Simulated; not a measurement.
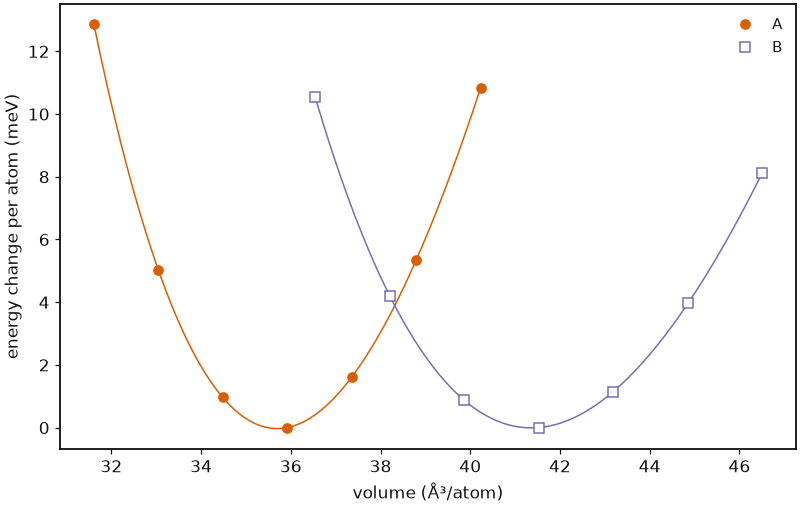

The figure compares two calculations of the energy against volume, each curve from its own zero. The first is for Na, space group Pm-3m (No. 221).

The cell holds 1 atom.

Calculation: plane-wave DFT, scalar-relativistic PAW made under PBE with cores redone for the functional, no dispersion; the given relaxed cell is scaled uniformly, energy at zero smearing counts from the unscaled cell, pressure at the given Fermi-Dirac smearing is positive in compression. Level: LDA, no spin polarisation.

- wave cutoff: 420 eV
- smearing width: 0.1 eV
- k mesh: 11×11×11

In the second, the level changes from LDA to BLYP, each curve being scaled from that level's own relaxed cell. The second calculation uses k mesh 10×10×10.

Q: Which of A and B is the second calculation, and what did the change do?

A: B. The equilibrium volume rises from 35.70 to 41.36 Å³/atom (+16 %) and the bulk modulus falls from 7.30 to 4.93 GPa (−32 %). As usual, the local density approximation binds more tightly than this gradient-corrected functional.

V0 and the bulk modulus come from third-order Birch–Murnaghan fits.

Cost: 14 timed runs behind this took 0.4 to 0.72 s of wall time each (median 0.63 s), on 2 threads of Intel Xeon 6975P-C (Granite Rapids) or Intel Xeon Platinum 8259CL (Skylake/Cascade Lake). The hosts were shared, so the times are rough. The program was a development build.
